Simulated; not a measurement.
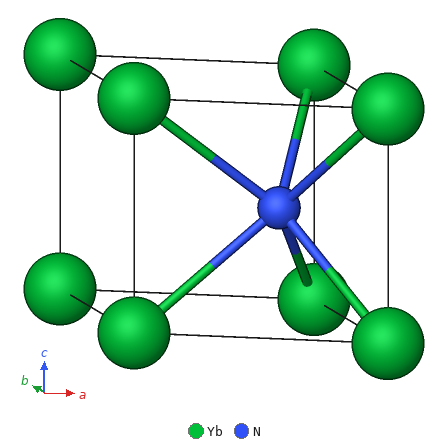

System: YbN, space group Amm2 (No. 38) (cell built by us, not taken from a database). The picture shows the cell.

Starting cell:
```xyz
2
Lattice="3.2827 0.0000 0.0000 -1.6414 2.8617 0.0000 0.0000 0.0000 2.9930" Properties=species:S:1:pos:R:3 pbc="T T T"
Yb    0.0000   -0.0095    0.0000
N     1.6414    0.9634    1.4965
```

How it was computed, with an electronic-structure code: plane-wave density functional theory, PAW datasets, Gaussian smearing 0.05 eV: magnetic starts at the geometry given; energies counted from the first row's state on a like mesh; signs (u up, d down) over the magnetic atoms in order; propagation vectors in reciprocal vectors of the given cell. Level: PBE, collinear spin. Hubbard U_eff: Yb 6 eV.

PAW set soft_2; wave cutoff 420 eV; k mesh of first row 10×10×10.

Key: 1 = ferromagnetic (signs u); 2 = no spin polarisation; 3 = antiferromagnetic, doubled cell, propagation vector 0, 0, 1/2 (signs ud); 4 = antiferromagnetic, doubled cell, propagation vector 0, 1/2, 0 (signs ud); 5 = antiferromagnetic, doubled cell, propagation vector 0, 1/2, 1/2 (signs ud); 6 = small parallel starting moments (signs u).

What does the calculation give for the energy relative to the first start of each magnetic start?

Among these starts the lowest are no. 5, no. 4, no. 1, no. 6 and no. 3, which are equal within what the calculation resolves; no. 2 is 257 meV/atom higher.

```csv
magnetic start,energy relative to the first start (meV/atom),largest moment (μB),pressure (GPa)
no. 1,0,0.938,-0.11
no. 2,257,0.000,8.06
no. 3,0,0.934,-0.08
no. 4,0,0.934,-0.09
no. 5,0,0.933,-0.08
no. 6,0,0.938,-0.11
```

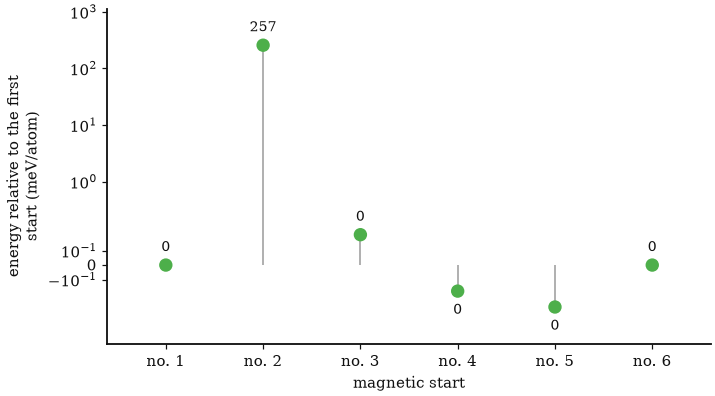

The energy axis is linear near zero and logarithmic beyond.

Wall time of the runs, where recorded: PBE+U single point (5 runs, 2 to 4 atoms), 9.2 to 32 s each; PBE+U fixed-volume relaxation (2 atoms), 71 s. They ran on 2 threads of Arm Neoverse V2. Launch command: `dft run input.yaml --threads 2 --pin off --max-ram 2662MiB --backend cpu --events-out ev --progress --plain --runs-dir out`. The times give a sense of scale, and aren't a controlled comparison. The hosts were shared, and the program was a development build.
